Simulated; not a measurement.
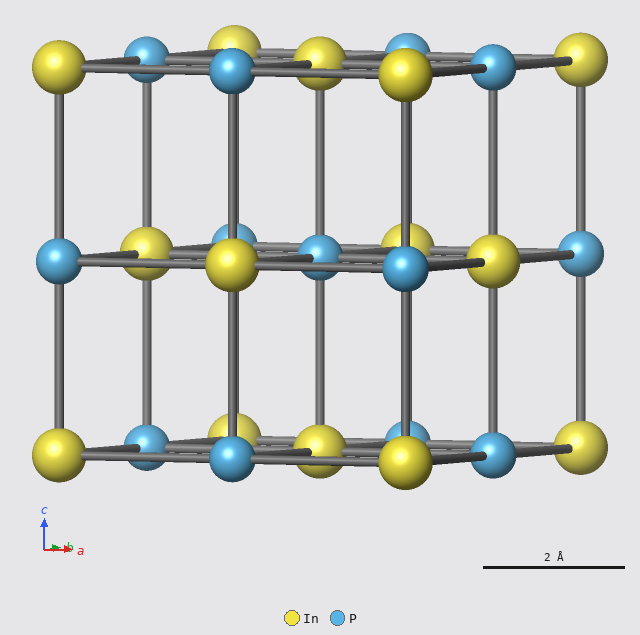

Normal modes of a crystal of InP (a generated structure) at a fixed volume, space group Fm-3m (No. 225), at the zone centre. A ball-and-stick model of the conventional cell (4 times the calculation's cell), seen from a free direction. Lengths and directions refer to the drawn axes.

Computed with DFT LDA, scalar-relativistic, plane waves, PAW.

Input
```yaml
crystal:
  lattice:
    - [0.0, 2.7609, 2.7609]
    - [2.7609, 0.0, 2.7609]
    - [2.7609, 2.7609, 0.0]
  atoms:
    - { symbol: In, position: [0.0, 0.0, 0.0] }
    - { symbol: P, position: [0.5, 0.5, 0.5] }
basis:
  ecutwfc: 420
kpoints:
  mp_grid: { grid: [14, 14, 14] }
hamiltonian:
  xc: lda
scf:
  occupations: { method: fermi_dirac, width: 0.15 }
output:
  eigenvalues: true
phonons:
  method: dfpt
  eigenvectors: true
```

Command:
```bash
dft run input.yaml --threads 1 --pin off --max-ram 1228MiB --backend cpu --events-out ev --progress --plain --runs-dir out
```

The frequencies depend somewhat on the k-mesh and the smearing.

### Which optical modes does it have, at what frequencies, and is it stable there?

The calculation's cell holds 2 atoms, so there are 3 optical modes, in 1 level. The optical modes span T₁u. No level is unstable.

```tsv
level	symmetry	frequency (cm⁻¹)	activity
1	T₁u	143	infrared-active
```

In this calculation the crystal has no gap, so free carriers would screen its infrared response.

The displacement patterns (one member of each degenerate set):

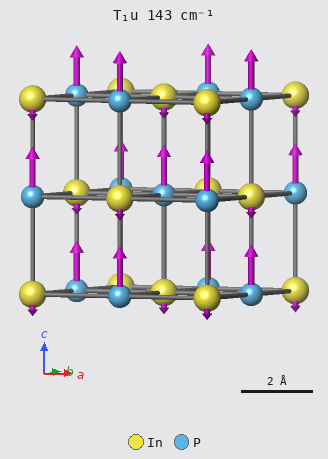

Timing: the LDA phonon run behind this took 71 s on one thread (processor not recorded). The program was a development build.
